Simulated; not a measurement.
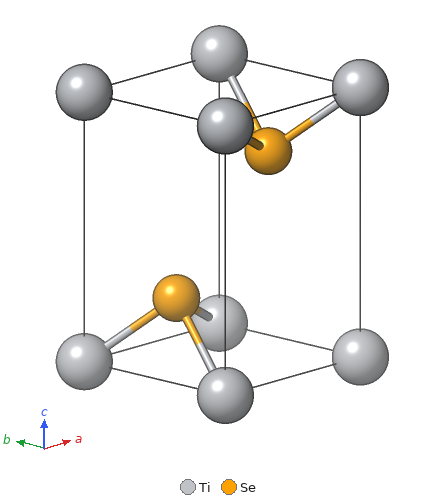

The image is a ball-and-stick drawing of a crystal, viewed from a general direction. The frame is the conventional unit cell; atoms at its boundary are shown with their periodic copies.

Bonds shown: Se–Ti up to 3.23 Å (cut-off distances).

Question: Determine the stoichiometry.

Answer: TiSe2. The cell holds 1 Ti, 2 Se, counting shared atoms by their share.

Question: Which Bravais lattice does it have?

Answer: Primitive hexagonal lattice; the crystal system is trigonal.

Question: Name the structure type.

Answer: Cadmium iodide (CdI₂, 1T) type.

Question: Describe the connectivity.

Answer: The contacts within bonding distance build TiSe2 layers parallel to (001).

The starting point was a structure type known for this compound. The final geometry of a relaxation with DFT PBE, scalar-relativistic, plane waves, PAW is shown.

The PBE cell relaxation behind this (3 atoms in its input) took 7.4 s (wall time) on 8 threads of Intel Xeon at 2.5 GHz (Skylake/Cascade Lake), with a peak memory of 0.59 GiB. The host was shared, and the program was a development build.
